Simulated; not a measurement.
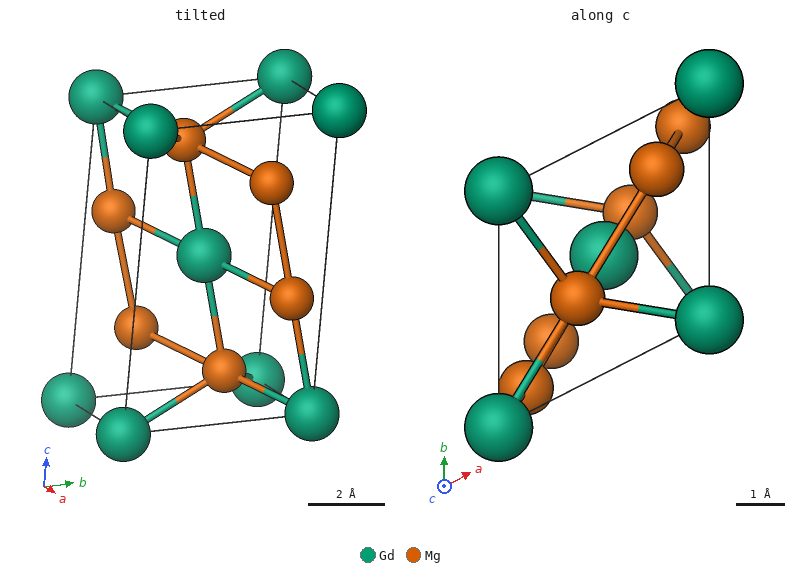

Ball-and-stick representation of a periodic structure, projected slightly off an axis and along the c axis. The lines enclose the unit cell; boundary atoms appear with their images. Cell: a = 5.21 Å, b = 5.21 Å, c = 8.99 Å, α = 73.18°, β = 73.18°, γ = 60.00°.

The cell started as a structure type known for this compound. The cell was then strained or its atoms displaced on purpose. It was run through an electronic-structure code as a DFT input.

### Give a description of the structure.

Chemical formula GdMg₃. Strictly the space group is Cm (No. 8, within 0.01 Å). It is a distorted form of a face-centred cubic structure, space group Fm-3m (No. 225) within 0.25 Å: D0₃ (BiF₃ or Fe₃Al type). Atoms per cell: 8 (2 Gd, 6 Mg). Each Gd has eight Mg in a cubic arrangement at about 3.1 to 3.2 Å. The bonds build a three-dimensional framework.

Electronic-structure method: DFT PBE, scalar-relativistic, plane waves, PAW. Parameters: a basis cut at 420 eV, k-points about 0.19 Å⁻¹ apart, Gaussian smearing of 0.05 eV, collinear spins.

### Which atoms carry magnetic moments in this run, and how do they order?

The state reached is antiferromagnetic. Sizes: Gd 7.1 μB; net moment 0.0 μB in the run's cell of 8 atoms.

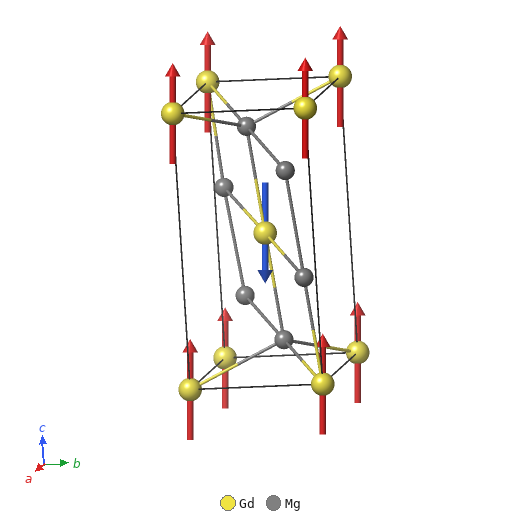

Site moments above 0.25 μB as arrows, small induced ones on non-metal atoms left out (red along the largest or up, blue against, purple across). The run's cell of 8 atoms is drawn in a reduced setting, so axes and origin can differ from the first picture.

### How large a gap does the method give, if there is one?

No gap: in this calculation bands cross the Fermi level.

### Is this the optimised geometry for these settings?

No. The largest force is 0.28 eV/Å, on Mg. The pressure is 0.0 GPa, close to zero.

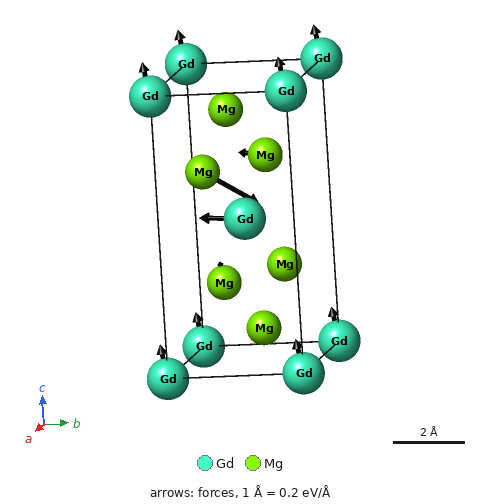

The forces as arrows. The run's cell of 8 atoms is drawn in a reduced setting, so axes and origin can differ from the first picture.

The PBE single point behind this (8 atoms in its input) needed 1.8 min of wall time on 2 threads of Arm Neoverse V2, with a peak memory of 1.5 GiB. The command was `dft run input.yaml --threads 2 --pin off --max-ram 2662MiB --backend cpu --events-out ev --progress --plain --runs-dir out`. The host was shared with other jobs. The program was a development build.
